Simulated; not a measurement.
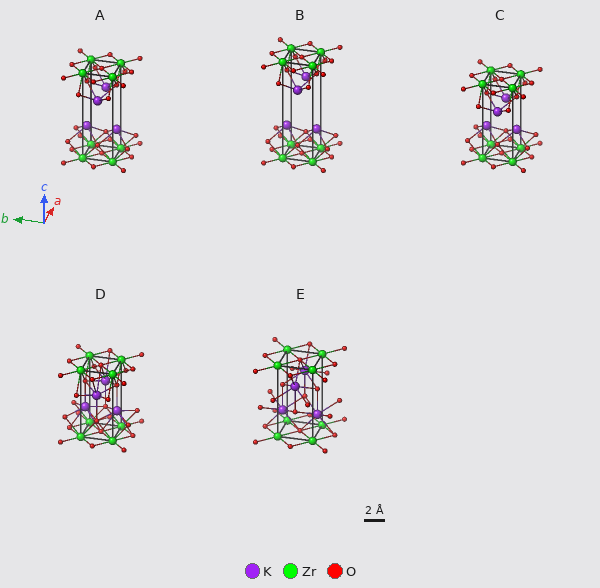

5 geometries from one relaxation of solid K$_{2}$ZrO$_{3}$ (a generated structure, set up in P-4m2) (coarse preliminary run), in shuffled order. A ball-and-stick model of the cell of the calculation, seen from a free direction.

Theory: DFT PBE, scalar-relativistic, plane waves, PAW. (plane-wave cutoff 420 eV; k-point mesh 6 × 6 × 2; occupations gaussian; smearing width 0.1 eV; no spin polarisation; cell and atoms relaxed; force threshold 0.04 eV/Å; at most 70 steps)

Q: Order the frames from highest to lowest energy.

A: E, D, C, A, B. They are steps 0, 5, 9, 16, 27, at +1696 meV per atom, +308 meV per atom, +60.4 meV per atom, +46.7 meV per atom relative to the last. The energy falls by 1696 meV per atom in 22 accepted moves (27 points after the start). The largest force component goes from 3.4 to 0.011 eV/Å. Pressure: −8.81 GPa at the start and 0.06 GPa at the end. The line search rejected the trial steps at points 13, 14 of the run, counted from 0. At 3 points the geometry stayed and the basis and grid were re-selected for the new cell (energy shift of 20.3 meV per atom at most each time). The largest moves relative to the cell, 2.51 Å, are those of O atoms. Largest moves by element: O 2.51 Å, K 0.12 Å. Zr stays in place. The drawn cell changes as follows: a = b 3.730 → 3.192 Å (−14.4 %), c 8.216 → 11.134 Å (+35.5 %); the volume changes by −0.7 %. Near-neighbour distances that change, for instance: K–O 2.950 → 6.390 Å, O–Zr 3.627 → 2.336 Å, K–O 2.850 → 3.432 Å, K–Zr 2.850 → 3.432 Å. New near contacts form: O–Zr (3.63 → 2.34 Å). Near contacts open: K–O (2.95 → 6.39 Å). Bond angles that change, for instance: O–K–O 140.2° → 118.9°, K–O–K 140.2° → 118.9°, K–O–K 83.3° → 75.0°. The space group stays P-4m2 (No. 115). The run took 3.7 min on 1 thread of Arm Neoverse V2 (shared host), peak memory 0.37 GiB.

Limits of the set-up: the k-point mesh may be coarse for a cell with partly filled bands.
